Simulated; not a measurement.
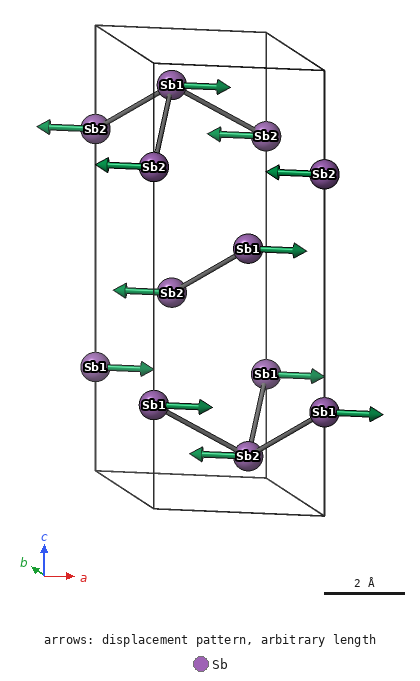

Lattice vibrations of crystalline Sb (a generated structure), space group R-3m (No. 166), at the zone centre. The optical levels lie at 99 (×2), 139 cm⁻¹. One mode is drawn. The green arrows give the relative displacements of the atoms. Style: ball-and-stick. Shown: the conventional cell (3 times the calculation's cell), slightly off an axis. Lengths and directions refer to the drawn axes.

Theory: DFT PBE, scalar-relativistic, plane waves, PAW. Settings: plane-wave cutoff 420 eV; k-point mesh 18 × 18 × 18; occupations fermi dirac; smearing width 0.15 eV; no spin polarisation.

The frequencies depend somewhat on the k-mesh and the smearing.

**Which of these frequencies is the drawn mode's?**

The level at 99 cm⁻¹. This is the E_g mode (doubly degenerate; one member of the set is drawn), the lowest optical level, Raman-active by symmetry. All motion is along a; atoms of one kind move against one another, with no net shift of their sublattice.

The PBE phonon run behind this needed 17 min of wall time on one thread of Arm Neoverse V1, with a peak memory of 2.1 GiB. Launch command: `dft run input.yaml --threads 1 --pin off --max-ram 2560MiB --backend cpu --events-out ev --progress --plain --runs-dir out`. The host was shared, and the program was a development build.
